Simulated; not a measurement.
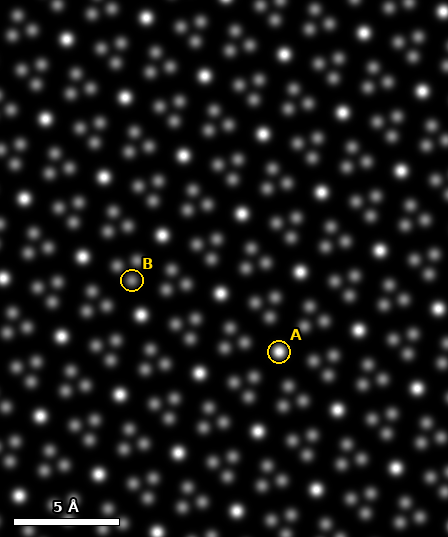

Z-contrast image of Ru (Pm-3n, No. 223) along [111]. The image is simulated as a sum over atoms of Z^1.7, blurred by a 0.50 Å probe (no channelling). The probe carries 15 % of its weight in a tail 2.5 times as wide. Model: coordinates from a relaxation with the program, DFT, r2SCAN, plane waves (500 eV) with PAW, scalar-relativistic; the starting structure was generated, so it need not be a known form of this composition.

```
Ru
1.0
     4.81208    0.00000    0.00000
     0.00000    4.81208    0.00000
     0.00000    0.00000    4.81208
Ru
8
Direct
  0.00000 0.00000 0.00000
  0.50000 0.50000 0.50000
  0.25000 0.00000 0.50000
  0.75000 0.00000 0.50000
  0.50000 0.25000 0.00000
  0.50000 0.75000 0.00000
  0.00000 0.50000 0.25000
  0.00000 0.50000 0.75000
```

### Assign the marked columns.

A: Ru (2 Ru per 8.33 Å along the beam; the brightest kind). B: Ru (1 Ru per 8.33 Å along the beam; about 50 % of the brightest peak). Brightness is counted from the darkest point of the image.

Time and hardware: the r2SCAN relaxation behind this (8 atoms in its input) took 91 s on 2 threads (processor not recorded). The program was a development build.
